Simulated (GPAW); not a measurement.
## Work function of C(111), 5 bilayers, H below, H above at several levels

Wanted: work functions and dipole of C(111), 5 bilayers, H below, H above, with the cost of each level. Where a layer proves gapped, the work function hangs on where the smearing puts the Fermi level, and the band edges take its place.

Method: GPAW, PAW setups; slab in vacuum, relaxation, in the first sound run; inputs show where later runs differ, in GPAW 26.7.0.

## 1. The starting structure

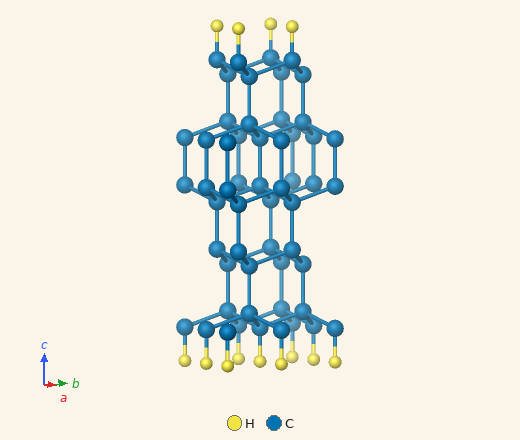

Start, viewed from the side, with the c axis up; hydrogen yellow, carbon blue. 2×2×1 cells are drawn. Some periodic images of atoms are drawn too.

The cell holds 12 atoms: 2 H and 10 C. Its edges and angles: a = 2.524 Å, b = 2.524 Å, c = 28.960 Å, α = 90.0°, β = 90.0°, γ = 120.0°. Vacuum lies along c.

## 2. Relaxing the atoms

Forces are removed first; all later runs use this geometry.

run.py

```python
import json
import numpy as np
from ase import Atoms
from ase.constraints import FixAtoms
from ase.optimize import BFGS
from gpaw import GPAW, PW

slab = Atoms(
    ['H', 'C', 'C', 'C', 'C', 'C', 'C', 'C', 'C', 'C', 'C', 'H'],
    positions=[
        [0.00000, 0.00000, 9.00000],
        [0.00000, 0.00000, 10.10000],
        [0.00000, 1.45745, 10.61529],
        [0.00000, 1.45745, 12.16114],
        [1.26219, 0.72872, 12.67643],
        [1.26219, 0.72872, 14.22228],
        [0.00000, 0.00000, 14.73757],
        [0.00000, 0.00000, 16.28342],
        [0.00000, 1.45745, 16.79871],
        [0.00000, 1.45745, 18.34456],
        [1.26219, 0.72872, 18.85985],
        [1.26219, 0.72872, 19.95985]],
    cell=[[2.52437, 0.0, 0.0], [-1.26219, 2.18617, 0.0], [0.0, 0.0, 28.95985]],
    pbc=[True, True, False])

slab.calc = GPAW(mode=PW(500), xc='PBE', kpts={'size': (14, 14, 1), 'gamma': True},
                 occupations={'name': 'fermi-dirac', 'width': 0.1}, nbands='160%',
                 convergence={'density': 1e-05}, maxiter=200,
                 poissonsolver={'dipolelayer': 'xy'},
                 symmetry={'tolerance': 1e-3}, txt='slab.txt')
result = {}
slab.set_constraint(FixAtoms([]))
path = []
opt = BFGS(slab, maxstep=0.2)
opt.attach(lambda: path.append((slab.get_potential_energy(), slab.positions.tolist(), slab.get_forces().tolist())))
result['relaxed'] = bool(opt.run(fmax=0.03, steps=40))
result['path'] = path
energy = slab.get_potential_energy()
fermi = slab.calc.get_fermi_level()
v = slab.calc.get_electrostatic_potential().mean((0, 1)) - fermi
n = slab.calc.get_pseudo_density().mean((0, 1))
L = slab.cell[2, 2]
z = np.arange(len(v)) * L / len(v)
low, high = slab.positions[:, 2].min(), slab.positions[:, 2].max()
below, above = np.interp([low - 6.8, high + 6.8], z, v)
slopes = [np.interp(x, z, np.gradient(v, z)) for x in (low - 6.8, high + 6.8)]
eps = np.array([[slab.calc.get_eigenvalues(k, s) for k in range(len(slab.calc.get_ibz_k_points()))]
                for s in range(slab.calc.get_number_of_spins())]) - fermi
top, bottom = eps[eps < 0].max(), eps[eps > 0].min()
dipole = slab.get_dipole_moment()[2]
print(f'energy {energy:.4f} eV, Fermi level {fermi:.4f} eV, dipole {dipole:.5f} e A')
print(f'potential 6.8 A off the faces, from the Fermi level: lower {below:.4f} eV, upper {above:.4f} eV')
print(f'slope of the potential there: lower {slopes[0]:.5f}, upper {slopes[1]:.5f} eV/A')
print(f'nearest levels on the mesh: {top:.4f} and {bottom:.4f} eV')
print('magnetic moment', round(slab.get_magnetic_moment(), 3))
result.update(energy=energy, fermi=fermi, dipole=dipole, below=below, above=above, slopes=slopes, edges=[top, bottom],
              z=z.tolist(), v=v.tolist(), n=n.tolist(), positions=slab.positions.tolist(),
              forces=slab.get_forces(apply_constraint=False).tolist(), moments=slab.get_magnetic_moments().tolist())
json.dump(result, open('result.json', 'w'))
```

Run with:

```bash
> OMP_NUM_THREADS=1 OPENBLAS_NUM_THREADS=1 python run.py
```

Output:

```text
Step          Energy          fmax
BFGS:    0      -98.240729        1.084298
BFGS:    1      -98.264213        0.228018
BFGS:    2      -98.265760        0.099132
BFGS:    3      -98.266228        0.050522
BFGS:    4      -98.266390        0.036309
BFGS:    5      -98.266426        0.013279
energy -98.2664 eV, Fermi level 3.4056 eV, dipole 0.00003 e A
potential 6.8 A off the faces, from the Fermi level: lower 2.2365 eV, upper 2.2370 eV
slope of the potential there: lower 0.00002, upper -0.00002 eV/A
nearest levels on the mesh: -1.3466 and 1.3772 eV
magnetic moment 0.0
```

Run time: 8.9 min. Hardware: 1 thread of Arm Neoverse N1, shared host; peak memory 0.27 GiB.

The steps of the relaxation:

```
step  energy less that of the first step (eV)  largest force (eV/Å)
   1                                   0.0000                1.0843
   2                                  -0.0235                0.2280
   3                                  -0.0250                0.0991
   4                                  -0.0255                0.0505
   5                                  -0.0257                0.0363
   6                                  -0.0257                0.0133
```

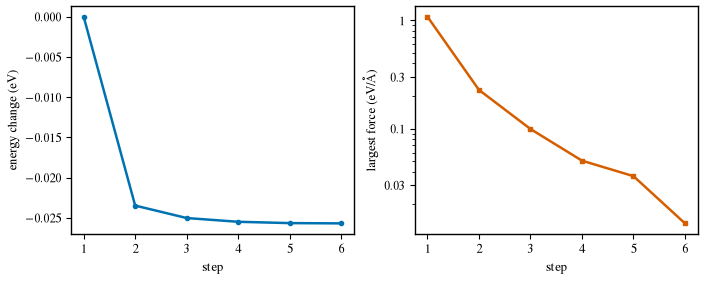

Energy and largest force along the relaxation.

The atoms that moved most (Å):

```
atom     dx     dy      dz  length
  C2  0.000  0.000   0.014   0.014
 C11  0.000  0.000  -0.014   0.014
 C10  0.000  0.000   0.013   0.013
  C3  0.000  0.000  -0.013   0.013
```

This step gave:

- dipole along the normal: 2.84e-5 e·Å
- levels nearest the Fermi level on the mesh: -1.347, 1.377 eV from the Fermi level
- upper work function: 2.237 eV
- lower work function: 2.237 eV
- upper ionisation energy: 3.584 eV

The electrostatic potential energy of an electron (without an applied field's), less the Fermi level, planar mean oscillates, so the rows of the table below give means over windows of 2.03 Å about each position, cut where the curve ends. Its maxima inside the range that stand out by 2 % of the span (Å: eV): 9.3: -1.40, 11.4: -2.50, 13.4: -2.55, 15.5: -2.55, 17.6: -2.50, 19.7: -1.40. Its minima: 9.0: -2.22, 10.4: -23.4, 12.3: -22.8, 14.7: -22.7, 16.7: -22.8, 18.5: -23.4, 20.0: -2.22.

Electrostatic potential energy of an electron (without an applied field's), less the Fermi level, planar mean against z; means over each step:

```
z (Å)  electrostatic potential energy of an electron (without an applied field's), less the Fermi level, planar mean (eV)
 1.01                                                                                                                2.24
 3.04                                                                                                                2.24
 5.08                                                                                                                2.24
 7.11                                                                                                                2.17
 9.14                                                                                                               -4.20
11.17                                                                                                               -13.1
13.20                                                                                                               -12.9
15.23                                                                                                               -12.9
17.26                                                                                                               -12.9
19.29                                                                                                               -10.6
21.32                                                                                                                1.89
23.35                                                                                                                2.24
25.38                                                                                                                2.24
27.41                                                                                                                2.24
```

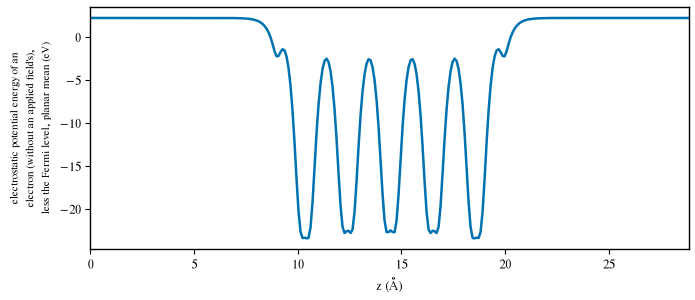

Electrostatic potential energy of an electron (without an applied field's), less the Fermi level, planar mean, plotted against z.

The pseudo valence density, planar mean oscillates, so the rows of the table below give means over windows of 2.03 Å about each position, cut where the curve ends. Its maxima inside the range that stand out by 2 % of the span (Å: e/Å³): 10.4: 1.09, 12.4: 1.09, 14.5: 1.10, 16.6: 1.09, 18.5: 1.09. Its minima: 11.4: 0.388, 13.5: 0.395, 15.4: 0.395, 17.6: 0.388.

The pseudo valence density, planar mean by z; means over each step:

```
z (Å)  pseudo valence density, planar mean (e/Å³)
 5.08                                      1.2e-5
 7.11                                     0.00336
 9.14                                       0.338
11.17                                       0.700
13.20                                       0.700
15.23                                       0.697
17.26                                       0.702
19.29                                       0.591
21.32                                      0.0181
23.35                                      5.0e-5
```

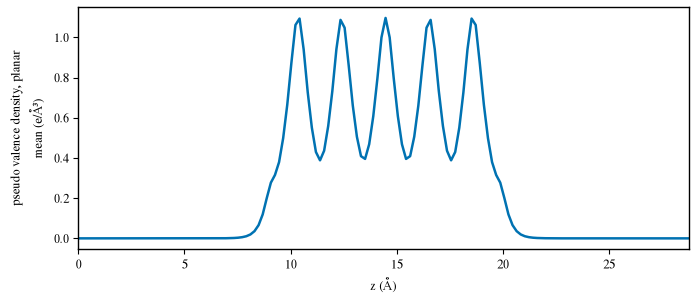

Pseudo valence density, planar mean, plotted against z.

The relaxation lowered the energy of the cell by 0.0257 eV (energies extrapolated to zero smearing; the optimiser's log prints free energies). The largest force left on a free atom is 0.013 eV/Å.

## 3. Plane waves, PBE

The work function is the vacuum plateau of the electrostatic potential less the Fermi level; a dipole layer lets the two faces have plateaus of their own.

This step: GPAW, PAW setups; slab in vacuum (GPAW 26.7.0).

Edit run.py of step 2 so:

```diff
@@ -3,4 +3,2 @@
 from ase import Atoms
-from ase.constraints import FixAtoms
-from ase.optimize import BFGS
 from gpaw import GPAW, PW
@@ -10,14 +8,14 @@
     positions=[
-        [0.00000, 0.00000, 9.00000],
-        [0.00000, 0.00000, 10.10000],
-        [0.00000, 1.45745, 10.61529],
-        [0.00000, 1.45745, 12.16114],
-        [1.26219, 0.72872, 12.67643],
-        [1.26219, 0.72872, 14.22228],
-        [0.00000, 0.00000, 14.73757],
-        [0.00000, 0.00000, 16.28342],
-        [0.00000, 1.45745, 16.79871],
-        [0.00000, 1.45745, 18.34456],
-        [1.26219, 0.72872, 18.85985],
-        [1.26219, 0.72872, 19.95985]],
+        [0.00000, 0.00000, 9.00376],
+        [0.00000, -0.00000, 10.11439],
+        [0.00000, 1.45745, 10.60272],
+        [0.00000, 1.45745, 12.15782],
+        [1.26219, 0.72872, 12.67308],
+        [1.26219, 0.72872, 14.22197],
+        [-0.00000, -0.00000, 14.73791],
+        [0.00000, 0.00000, 16.28680],
+        [0.00000, 1.45745, 16.80205],
+        [0.00000, 1.45745, 18.35714],
+        [1.26219, 0.72872, 18.84548],
+        [1.26219, 0.72872, 19.95610]],
     cell=[[2.52437, 0.0, 0.0], [-1.26219, 2.18617, 0.0], [0.0, 0.0, 28.95985]],
@@ -31,8 +29,2 @@
 result = {}
-slab.set_constraint(FixAtoms([]))
-path = []
-opt = BFGS(slab, maxstep=0.2)
-opt.attach(lambda: path.append((slab.get_potential_energy(), slab.positions.tolist(), slab.get_forces().tolist())))
-result['relaxed'] = bool(opt.run(fmax=0.03, steps=40))
-result['path'] = path
 energy = slab.get_potential_energy()
```

Output:

```text
energy -98.2664 eV, Fermi level 3.4059 eV, dipole 0.00007 e A
potential 6.8 A off the faces, from the Fermi level: lower 2.2366 eV, upper 2.2364 eV
slope of the potential there: lower 0.00002, upper -0.00002 eV/A
nearest levels on the mesh: -1.3469 and 1.3769 eV
magnetic moment 0.0
```

Run time: 2.3 min. Hardware: 1 thread; peak memory 0.26 GiB.

Numbers from this step:

```yaml
dipole_along_the_normal: 6.93e-5 e·Å
upper_work_function: 2.236 eV
upper_ionisation_energy: 3.583 eV
```

The electrostatic potential energy of an electron (without an applied field's), less the Fermi level, planar mean oscillates, so the rows of the table below give means over windows of 2.03 Å about each position, cut where the curve ends. Its maxima inside the range that stand out by 2 % of the span (Å: eV): 9.3: -1.40, 11.4: -2.50, 13.4: -2.55, 15.5: -2.55, 17.6: -2.50, 19.7: -1.40. Its minima: 9.0: -2.22, 10.4: -23.4, 12.3: -22.8, 14.7: -22.7, 16.7: -22.8, 18.5: -23.4, 20.0: -2.22.

Electrostatic potential energy of an electron (without an applied field's), less the Fermi level, planar mean against z; means over each step:

(Unchanged from step 2.)

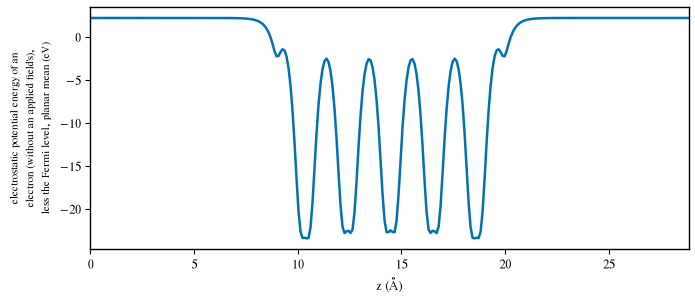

Electrostatic potential energy of an electron (without an applied field's), less the Fermi level, planar mean, plotted against z.

The pseudo valence density, planar mean oscillates, so the rows of the table below give means over windows of 2.03 Å about each position, cut where the curve ends. Its maxima inside the range that stand out by 2 % of the span (Å: e/Å³): 10.4: 1.09, 12.4: 1.09, 14.5: 1.10, 16.6: 1.09, 18.5: 1.09. Its minima: 11.4: 0.388, 13.5: 0.395, 15.4: 0.395, 17.6: 0.388.

The pseudo valence density, planar mean by z; means over each step:

(Unchanged from step 2.)

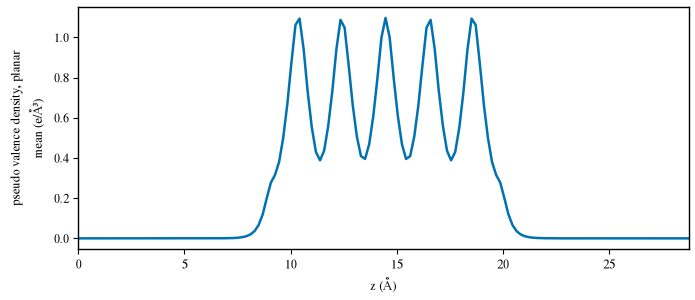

Pseudo valence density, planar mean, plotted against z.

The layer is gapped, so the Fermi level lies somewhere inside the gap, set by smearing and numerics, and these work functions are no property of the material; the band edges below the vacuum level are. The potential is flat to 1.8e-5 eV/Å where it is read, so the vacuum is wide enough.

## 4. Self-consistent run: xc = "revPBE"

The same geometry under revPBE, to see how far the functional moves the levels against the vacuum.

Edit run.py of step 3 so:

```diff
@@ -23,3 +23,3 @@
 
-slab.calc = GPAW(mode=PW(500), xc='PBE', kpts={'size': (14, 14, 1), 'gamma': True},
+slab.calc = GPAW(mode=PW(500), xc='revPBE', kpts={'size': (14, 14, 1), 'gamma': True},
                  occupations={'name': 'fermi-dirac', 'width': 0.1}, nbands='160%',
```

Output:

```text
energy -94.1211 eV, Fermi level 3.4697 eV, dipole 0.00007 e A
potential 6.8 A off the faces, from the Fermi level: lower 2.1620 eV, upper 2.1617 eV
slope of the potential there: lower 0.00002, upper -0.00002 eV/A
nearest levels on the mesh: -1.3043 and 1.3371 eV
magnetic moment 0.0
```

Run time: 2.5 min. Hardware: 1 thread; peak memory 0.26 GiB.

Numbers from this step:

```
dipole along the normal                    : 7.05e-5 e·Å
levels nearest the Fermi level on the mesh : -1.304, 1.337 eV from the Fermi level
upper work function                        : 2.162 eV
lower work function                        : 2.162 eV
upper ionisation energy                    : 3.466 eV
```

The electrostatic potential energy of an electron (without an applied field's), less the Fermi level, planar mean oscillates, so the rows of the table below give means over windows of 2.03 Å about each position, cut where the curve ends. Its maxima inside the range that stand out by 2 % of the span (Å: eV): 9.3: -1.44, 11.4: -2.55, 13.4: -2.60, 15.5: -2.60, 17.6: -2.55, 19.7: -1.44. Its minima: 9.0: -2.25, 10.4: -23.5, 12.3: -22.8, 14.7: -22.7, 16.7: -22.8, 18.5: -23.5, 20.0: -2.25.

Table of electrostatic potential energy of an electron (without an applied field's), less the Fermi level, planar mean by z; means over each step:

```
z (Å)  electrostatic potential energy of an electron (without an applied field's), less the Fermi level, planar mean (eV)
 1.01                                                                                                                2.16
 3.04                                                                                                                2.16
 5.08                                                                                                                2.16
 7.11                                                                                                                2.09
 9.14                                                                                                               -4.25
11.17                                                                                                               -13.1
13.20                                                                                                               -13.0
15.23                                                                                                               -13.0
17.26                                                                                                               -13.0
19.29                                                                                                               -10.6
21.32                                                                                                                1.82
23.35                                                                                                                2.16
25.38                                                                                                                2.16
27.41                                                                                                                2.16
```

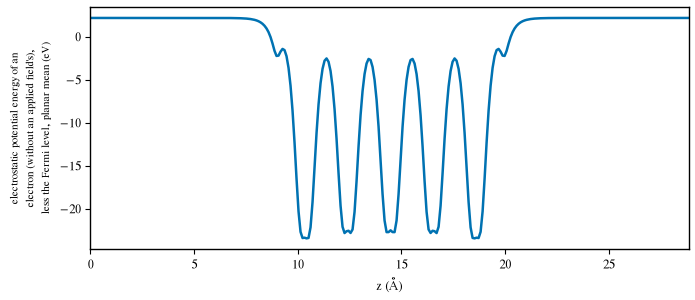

Electrostatic potential energy of an electron (without an applied field's), less the Fermi level, planar mean against z.

The pseudo valence density, planar mean oscillates, so the rows of the table below give means over windows of 2.03 Å about each position, cut where the curve ends. Its maxima inside the range that stand out by 2 % of the span (Å: e/Å³): 10.4: 1.09, 12.4: 1.09, 14.5: 1.10, 16.6: 1.09, 18.5: 1.09. Its minima: 11.4: 0.388, 13.5: 0.395, 15.4: 0.395, 17.6: 0.388.

Table of pseudo valence density, planar mean by z; means over each step:

```
z (Å)  pseudo valence density, planar mean (e/Å³)
 5.08                                      1.3e-5
 7.11                                     0.00329
 9.14                                       0.338
11.17                                       0.700
13.20                                       0.700
15.23                                       0.697
17.26                                       0.702
19.29                                       0.591
21.32                                      0.0180
23.35                                      5.2e-5
```

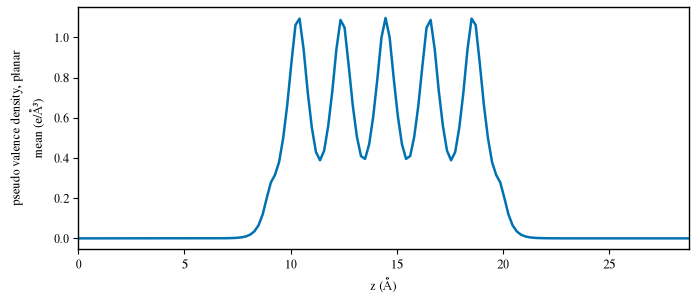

Pseudo valence density, planar mean, plotted against z.

Force by atom:

```
atom  x (eV/Å)  y (eV/Å)  z (eV/Å)   size
  H1     0.000     0.000     0.004  0.004
  C2     0.000     0.000    -0.137  0.137
  C3     0.000     0.000     0.004  0.004
  C4     0.000     0.000     0.001  0.001
  C5     0.000     0.000     0.003  0.003
  C6     0.000     0.000    -0.001  0.001
  C7     0.000     0.000     0.001  0.001
  C8     0.000     0.000    -0.003  0.003
  C9     0.000     0.000    -0.001  0.001
 C10     0.000     0.000    -0.004  0.004
 C11     0.000     0.000     0.136  0.136
 H12     0.000     0.000    -0.004  0.004
```

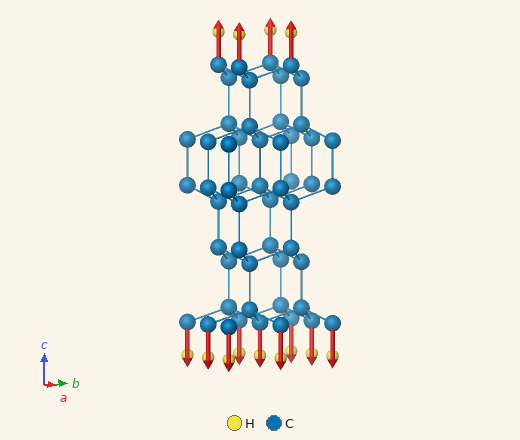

Force as arrows, the longest 0.137 eV/Å. 2×2×1 cells are drawn. Some periodic images of atoms are drawn too.

The highest filled level lies 1.30 eV under the Fermi level, so the ionisation energy from the upper face is 2.162 + 1.30 = 3.466 eV, against 3.583 eV in the base run.

[end of part 1 of 3]

[Logs are printed without paths, hosts, clocks, repeated set-up lines and the standing remarks that a program may print on its own settings, such as how far it seeks lower states.]

[Hosts, paths, dates, database ids (printed as entryN), source tags and the programs' standing remarks are cut or masked in the printed files.]
